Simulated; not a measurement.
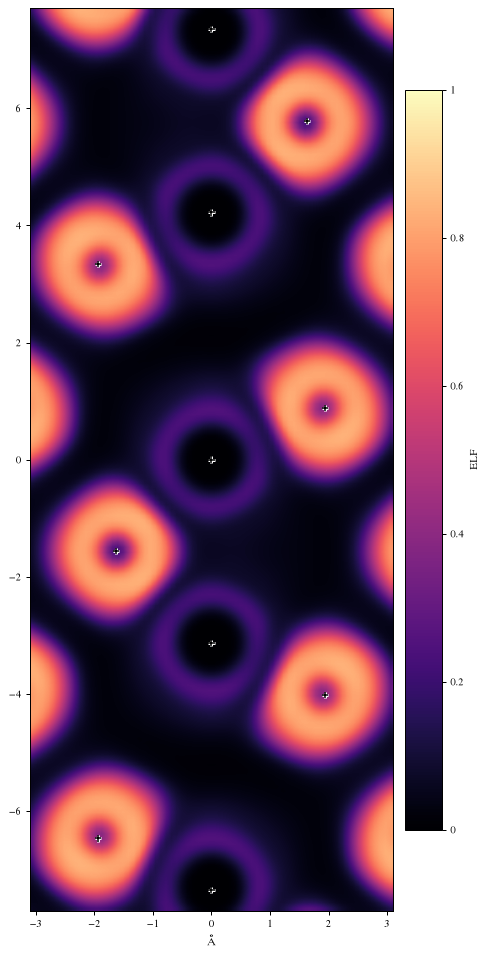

The electron localisation function on a plane through atoms (crosses mark nuclei in the plane).

All numbers below come from an electronic-structure code, DFT, r2SCAN, plane waves, PAW.

Candidates:
A. In2O3, a = 5.51 Å, b = 5.51 Å, c = 14.71 Å, α = 90.00°, β = 90.00°, γ = 120.00°. Space group R-3c; started from the corundum prototype, which need not be the ambient phase; changed on purpose from its base cell (uniaxial z strain +1.0%).
B. Al2O3, a = 4.76 Å, b = 4.76 Å, c = 12.86 Å, α = 90.00°, β = 90.00°, γ = 120.00°. Space group R-3c; started from the corundum prototype, which need not be the ambient phase; changed on purpose from its base cell (uniaxial z strain -1.0%); computed pressure about 3 GPa in this cell.
C. Ga2O3, a = 4.98 Å, b = 4.98 Å, c = 13.85 Å, α = 90.00°, β = 90.00°, γ = 120.00°. Space group R-3c; started from the corundum prototype, which need not be the ambient phase; changed on purpose from its base cell (uniaxial z strain +3.0%); computed pressure about −6 GPa in this cell.

Which candidate gave the map?

Answer. Candidate A: In2O3 on the (100) plane of the conventional cell, which holds In and O. In–O (2.14 Å): the ELF peaks at about 0.80 in the valence shell of O, 0.6 Å from its nucleus, and is about 0.15 at the midpoint (no shared electron pair shows on this line). In–O (2.26 Å): the ELF peaks at about 0.85 in the valence shell of O, 0.6 Å from its nucleus, and is about 0.15 at the midpoint; no shared electron pair shows on this line.

Time and hardware: 3 timed runs behind this (r2SCAN single point; inputs of 10 atoms) took 5.8 to 13 s of wall time each, on 2 threads of AMD EPYC 7R13 (Zen 3). Launch command: `dft run input.yaml --threads 2 --pin off --max-ram 29491MiB --backend cpu --events-out ev --progress --plain --runs-dir out`. The hosts were shared, and the program was a development build.
